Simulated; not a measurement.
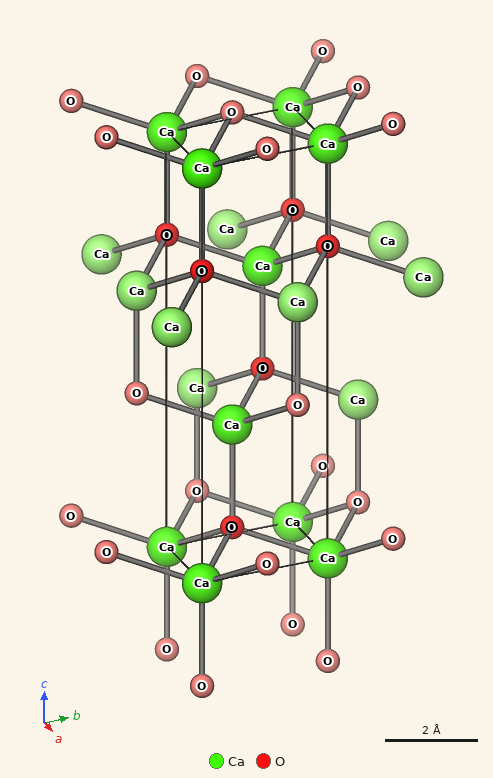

Ball-and-stick representation of a periodic structure, projected slightly off an axis. Lines trace the edges of the conventional unit cell. Atoms just outside the outline that bond to atoms inside are added, in fainter colours.

CaO, space group R3m (No. 160), a = 3.686 Å, b = 3.686 Å, c = 9.261 Å, α = 90.00°, β = 90.00°, γ = 120.00°. The initial geometry was a structure type filled with these elements by a generator (whether the compound takes this form wasn't checked). The cell was then strained or its atoms displaced on purpose. An electronic-structure calculation with the program was run on it.

This one geometry was computed with an electronic-structure code (DFT, plane waves, PAW) at three levels of theory: HSE06, PBE and r2SCAN. It was relaxed with r2SCAN and then strained.

**How does the band gap change with the level of theory?**

PBE: a gap of 3.23 eV, indirect; r2SCAN: a gap of 3.65 eV, indirect; HSE06: a gap of 4.61 eV, indirect.

**Collect the results in a table.**

| level | cutoff (eV) | k-mesh of the run's cell | gap (eV) | pressure (GPa) |
| --- | --- | --- | --- | --- |
| HSE06 | 420 | 6×6×6 | 4.61 | -1.9 |
| PBE | 420 | 8×8×8 | 3.23 | -0.6 |
| r2SCAN | 500 | 8×8×8 | 3.65 | -2.0 |

Gaps are taken on the k-mesh, the band path or extra points of each run.

Wall time of the runs with 2 atoms in the input: PBE single point, 1.2 s; r2SCAN single point, 2.5 s; HSE06 single point, 19 s. They ran on 4 threads of Arm Neoverse V1. Launch command: `dft run input.yaml --threads 4 --pin off --max-ram 3686MiB --backend cpu --events-out ev --progress --plain --runs-dir out`. Each time covers all that its run computed. The hosts were shared with other jobs. The program was a development build.
